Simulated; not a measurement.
# Band-structure calculation of SiO₂

- system: SiO₂ (R-3m, 3 atoms in the cell)
- method: DFT, r2SCAN+rVV10, plane waves, PAW, no spin polarisation

The structure was built on a prototype by a generator. The geometry comes from this level: r2scan-rvv10.

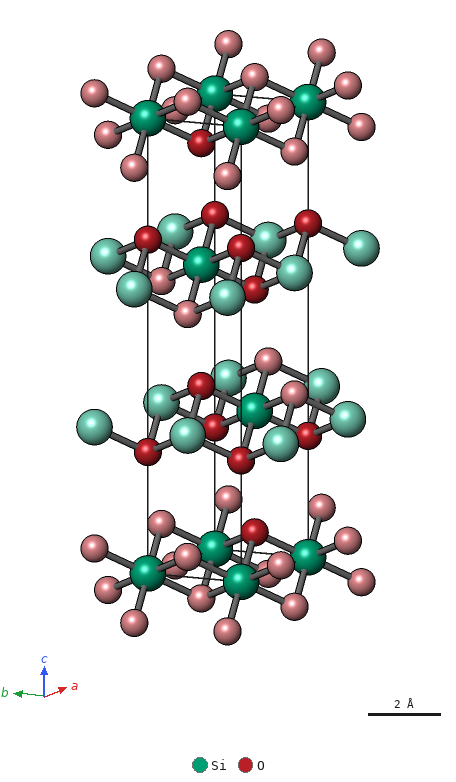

*The structure as given in the input (ball-and-stick view of the cell 3 times as large as that of the calculation, set on its symmetry axes, seen at an oblique angle; neighbours outside the cell are drawn fainter).*

Near neighbours in the crystal (not all of them lie inside the picture): Si has 6 O at 1.79 Å; O has 3 Si at 1.79 Å.

## Input
```yaml
crystal:
  lattice:
    - [1.3356432024, 0.7711339609, 4.5132194724]
    - [-1.3356432024, 0.7711339609, 4.5132194724]
    - [0.0, -1.5422679265, 4.5132194716]
  atoms:
    - { symbol: Si, position: [0.0, 0.0, 0.0] }
    - { symbol: O, position: [0.7332916586, 0.7332916586, 0.7332916586] }
    - { symbol: O, position: [0.2667083414, 0.2667083414, 0.2667083414] }
kpoints:
  mp_grid: { grid: [12, 12, 12] }
  band_path:
    path:
      - [0.0, 0.0, 0.0]
      - [0.5, 0.5, 0.5]
      - [0.8138709736, 0.1861290264, 0.5]
      - [0.5, -0.1861290264, 0.1861290264]
      - [0.5, 0.0, 0.0]
      - [0.3430645132, -0.3430645132, 0.0]
      - [0.6569354868, 0.0, 0.3430645132]
      - [0.5, 0.0, 0.5]
    npoints: 1
hamiltonian:
  xc: r2scan
  dispersion: rvv10
scf:
  occupations: { method: fermi_dirac, width: 0.03 }
  n_extra_bands: 4
output:
  forces: true
  stress: true
  eigenvalues: true
```

Run on 2 threads of Arm Neoverse V2, 24 GiB of memory available, shared host.

Command:
```bash
dft run input.yaml --threads 2 --pin off --max-ram 2211MiB --backend cpu --events-out ev --progress --plain --runs-dir out
```

## Output
```
basis.fft_grid_basis auto: the FFT boxes are laid along the combinations [[1, 0, -1], [0, 1, -1], [0, 0, 1]] of the cell's own vectors, 2.671, 2.671 and 4.769 Å long. The dense box has 24×24×40 points. Along the cell's own vectors, as sized, it would have 40×40×40, 2.78 times as many. Of the 12 symmetry operations that the crystal satisfies within crystal.symmetry.tolerance (time reversal apart; of a slab, those that keep its plane) the dense box along the cell's own vectors carries 12, and the one as laid loses 8 of those. basis.fft_grid_basis: typed keeps the cell's own vectors: state it where this run's energies or levels are differenced outside the engine with another run's, or held beside a run that keeps those vectors.
scf.n_extra_bands = 4 over 8 filled bands (N_el = 16.0): the run solves 12 bands
Engine: dft, aarch64-unknown-linux-gnu
Pseudopotentials: kind: paw
Pseudopotential: Si, paw, valence charge 4, recommended cutoff 500 eV (meta_gga), Si.paw
Pseudopotential: O, paw, valence charge 6, recommended cutoff 500 eV (meta_gga), O.paw
Functional definition: r2SCAN+rVV10
  parameter k0 = 0.174
  parameter k1 = 0.065
  parameter a1 = 4.9479
  exchange = r2scan_x(k0 = k0, k1 = k1, a1 = a1)
  correlation = r2scan_c + rvv10(11.95, 0.0093)
Crystal: 3 atoms, lattice volume = 27.891 Å³
Basis set: ecut = 500 eV, 689 PW (Γ), FFT grids on a1−a3, a2−a3, a3, exchange–correlation on 96×96×160 points (64 copies of the dense FFT grid, shifted against one another)
Bands: 12, of which v1, the nominal top of the filled ones, is band 8 counted from 1 (7 counted from 0)
Symmetry: 12 space group operations
Space group: R-3m (ITA 166), of the structure as read, at distance tolerance 3.0e-5 Å
k-points: 189 of 1728
Non-local potential: Si, projectors of the file, l = 0: 2, l = 1: 2, l = 2: 2
Non-local potential: O, projectors of the file, l = 0: 2, l = 1: 2, l = 2: 1
PAW form: soft (Blöchl's): semilocal exchange-correlation on the pseudo side does not see the compensation charge
rVV10 density: all electrons in the spheres
PAW frozen core: Si, regenerated for the run's functional (the file was generated under x = pbe(κ = 0.804, μ = 0.2195149727645171), c = pbe(β = 0.06672455060314922))
PAW frozen core: O, regenerated for the run's functional (the file was generated under x = pbe(κ = 0.804, μ = 0.2195149727645171), c = pbe(β = 0.06672455060314922))
PAW one-centre angular grid: Si, 302 points (default); XC on 160 Gauss nodes
PAW one-centre angular grid: O, 302 points (default); XC on 160 Gauss nodes
Initial density: superposition of atomic densities (neutral atoms: chi_scale 0, normalization atom), corrected by the library's trained network
Initial wavefunctions: pseudopotential atomic-orbital guess
Functional: x = r2scan, c = r2scan + rvv10(b = 11.95, C = 0.0093); τ floored in thin density (d = 2e-4 eV/Å³)
SCF iter   1: F=—  HF=-1777.974008 eV  |F-HF|=—  |Δ(HF+E_count)|=         —  Δρ=8.09e-3  dr2=2.72e-2  dr2_τ=2.56e-1  ethr=1.77e-3  ⟨swp⟩=6.6  Hψ=17131  notcnv=0
preconditioner: auto → none  [insulator: Δε(μ)=7.176 eV  Ē_g=20.401 eV  σ=0.030 eV  W_gap=1.00  n_scr=2 (ndim 8)  ℏωp=28.1 eV  f_vac=0.066  D(μ)=0.00/eV (n_scr^D=0)  ε∞_Penn≈2.9]
SCF iter   2: F=—  HF=-1778.121420 eV  |F-HF|=—  |Δ(HF+E_count)|=   1.47e-1  Δρ=5.24e-3  dr2=3.15e-3  dr2_τ=5.69e-4  ethr=1.70e-4  ⟨swp⟩=3.0  Hψ=6749  notcnv=0
SCF iter   3: F=—  HF=-1778.121360 eV  |F-HF|=—  |Δ(HF+E_count)|=   5.92e-5  Δρ=1.55e-3  dr2=3.06e-4  dr2_τ=4.38e-5  ethr=1.97e-5  ⟨swp⟩=3.0  Hψ=4536  notcnv=0
SCF iter   4: F=—  HF=-1778.121335 eV  |F-HF|=—  |Δ(HF+E_count)|=   2.50e-5  Δρ=3.75e-4  dr2=2.14e-5  dr2_τ=3.27e-6  ethr=1.91e-6  ⟨swp⟩=2.9  Hψ=4124  notcnv=0
SCF iter   5: F=—  HF=-1778.121330 eV  |F-HF|=—  |Δ(HF+E_count)|=   5.17e-6  Δρ=9.59e-5  dr2=1.36e-6  dr2_τ=2.28e-7  ethr=1.34e-7  ⟨swp⟩=2.2  Hψ=3570  notcnv=0
SCF iter   6: F=—  HF=-1778.121330 eV  |F-HF|=—  |Δ(HF+E_count)|=   2.34e-7  Δρ=2.90e-5  dr2=1.69e-7  dr2_τ=8.12e-9  ethr=8.51e-9  ⟨swp⟩=2.5  Hψ=3548  notcnv=0
SCF iter   7: F=-1778.121330 eV  HF=-1778.121330 eV  |F-HF|=7.32e-10  |Δ(HF+E_count)|=   1.85e-8  Δρ=5.50e-6  dr2=5.35e-9  dr2_τ=2.73e-10  ethr=6.25e-10  ⟨swp⟩=6.0  Hψ=11474  notcnv=0
SCF 1 converged in 7 iterations: F = -1778.121330 eV  dr2 = 5.35e-9
  greatest PAW one-centre occupation: 0.873 electrons in one spin orbital (limit 2), on the O atom at site 2 (counted from 0), in its partial waves of l = 0
```

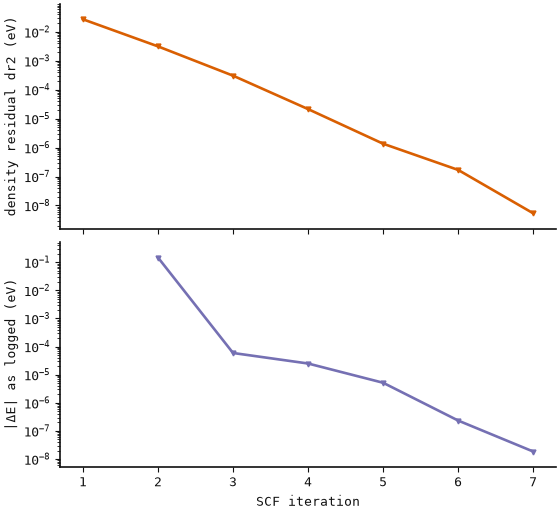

*Convergence of the self-consistent field: density residual dr2 and size of the energy change against the SCF iteration.*

The residual falls at every step.

```
NSCF: frozen V_eff on 8 k-points
SCF converged after 7 iterations
Free energy (F): -1778.121330 eV
Harris-Foulkes:  -1778.121330 eV  (|F-HF|=7.32e-10)
Internal energy: -1778.121330 eV  (E = F + TS)
E sigma→0 (E₀):  -1778.121330 eV
Fermi energy:    9.724477 eV
--- Per-component energies (eV) ---
  E_band       = -26.813646
  E_kinetic    = 408.689376
  E_local      = -839.424415  (includes V_loc(G=0)·N_el)
  E_nonlocal   = 115.809599
  E_hartree    = 308.499621
  E_xc         = -201.092159
  E_vxc        = -267.130172  (∫ρ·V_xc dr)
  E_paw        = -840.676861  (= ΣΔE_a)
  E_vpaw       = -78.128978  (= ΣTr[D̂ρ^β])
  E_aug_tail   = 0.001552  (compensation charges beyond the density's cutoff)
  E_vtau       = 16.371706  (kinetic-family band-sum trace: ∫τ·v_τ [+ j·A + Jᵃ·Aᵃ] dr)
  E_ewald      = -729.787729
  E_core_change = -0.140315  (= ΣΔE_core)
  E_smearing   = -0.000000  (= −TS)
  E_closure    = -0.000000  (closes the sum)
  Σ components = -1778.121330   (vs F -1778.121330, Δ=0.00e0)
--- Forces (eV/Å), atoms counted from 1 ---
  atom   1  Si     0.00000000     0.00000000    -0.00000000
  atom   2  O      0.00000000     0.00000000    -0.00028484
  atom   3  O      0.00000000    -0.00000000     0.00028484
  max |Σ_I F_I| component: 1.08e-19 eV/Å
--- Stress (GPa, compression-positive) ---
        0.002688       0.000000       0.000000
        0.000000       0.002688       0.000000
        0.000000       0.000000      -0.002845
  P = ⅓ Tr σ = 0.0008 GPa (0.008 kbar)
--- Band table (eV; the first three rows and the last of 189) ---
  k-point 0: bands = ["-16.6751", "-12.6254", "0.3811", "3.5461", "3.5461", "4.7854", "4.7854", "5.8099", "13.3019", "15.3024", "20.5706", "20.5706"]
  k-point 1: bands = ["-16.5489", "-12.5815", "0.4738", "2.9139", "3.3760", "4.3616", "4.7853", "5.9474", "13.7887", "15.7086", "19.6052", "20.8313"]
  k-point 2: bands = ["-16.1799", "-12.4691", "0.6812", "1.5848", "2.9781", "3.3936", "4.7312", "6.0328", "14.8874", "16.6015", "18.7215", "21.5239"]
  k-point 188: bands = ["-16.5931", "-12.8258", "1.5256", "3.5746", "3.5746", "4.3125", "4.7440", "4.7440", "14.3805", "15.4130", "19.7802", "20.6806"]
```

## File bands.tsv
```
# k_distance	band_0	band_1	band_2	band_3	band_4	band_5	band_6	band_7	band_8	band_9	band_10	band_11
# fermi_ev = 9.724477
# lock_threshold_ev = 1e-6
# [0, 0, 0] at k_distance = 0.000000
# [0.5, 0.5, 0.5] at k_distance = 0.696087
# [0.8138709736, 0.1861290264, 0.5] at k_distance = 2.172611
# [0.5, -0.1861290264, 0.1861290264] at k_distance = 2.663016
# [0.5, 0, 0] at k_distance = 3.538611
# [0.3430645132, -0.3430645132, 0] at k_distance = 4.379173
# [0.6569354868, 0, 0.3430645132] at k_distance = 4.849956
# [0.5, 0, 0.5] at k_distance = 5.588218
# levels_relative_to = fermi_ev
# free_energy_ev = -1778.121330
# largest_residual_norms_ev = 8.178e-4 7.994e-4 6.141e-4 4.093e-4 4.766e-4 7.618e-4 1.241e-3 9.562e-4 1.388e-3 1.076e-3 2.254e-3 2.172e-3
0.000000	-26.399606	-22.349858	-9.343400	-6.178377	-6.178377	-4.939105	-4.939105	-3.914548	3.577419	5.577928	10.846165	10.846165
0.696087	-26.317586	-22.550227	-8.198889	-6.149907	-6.149907	-5.412011	-4.980464	-4.980464	4.656042	5.688510	10.055732	10.956137
2.172611	-22.832393	-22.529352	-11.955825	-10.084388	-9.638306	-8.003195	-4.782848	-4.677950	8.107696	10.594117	10.854547	11.388172
2.663016	-22.832393	-22.529352	-11.955825	-10.084388	-9.638306	-8.003195	-4.782848	-4.677950	8.107696	10.594117	10.854547	11.388172
3.538611	-23.463311	-22.378351	-12.203364	-10.305346	-7.936045	-5.917405	-5.477975	-5.308396	5.417866	8.050363	11.034090	11.787117
4.379173	-22.745402	-22.598764	-11.963434	-9.927531	-9.793726	-8.067627	-4.764039	-4.710265	8.132751	10.810153	10.915753	11.464386
4.849956	-22.745402	-22.598764	-11.963434	-9.927531	-9.793726	-8.067627	-4.764039	-4.710265	8.132751	10.810153	10.915753	11.464386
5.588218	-23.488352	-22.322558	-12.394107	-10.541727	-7.997373	-5.667448	-5.378081	-4.622368	5.036807	7.302760	9.189446	12.702334
```

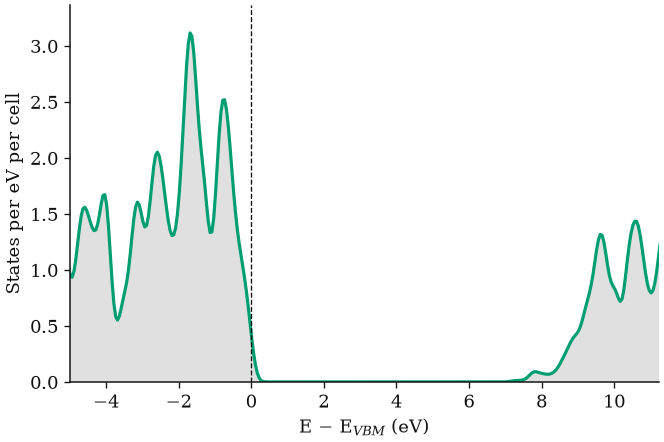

*Density of states (the curve is built from the levels of the k mesh with Gaussians 0.3 eV wide, which also blur the band edges), with energies from the valence-band top.*

There is a gap of 7.24 eV on the k-point mesh. Small ripples come from the finite k-point mesh.

## Key numbers

```tsv
quantity	value
outcome	converged
space group (tolerance 0.01 Å)	R-3m (166)
electrons treated	16
free energy	−1778.1213 eV
Fermi energy	9.724 eV
gap on the k-point mesh	7.24 eV
pressure	0.00 GPa
largest force (length of the vector)	under 0.001 eV/Å
wall time	7.3 s (CPU time 14 s)
peak memory	0.46 GiB
```
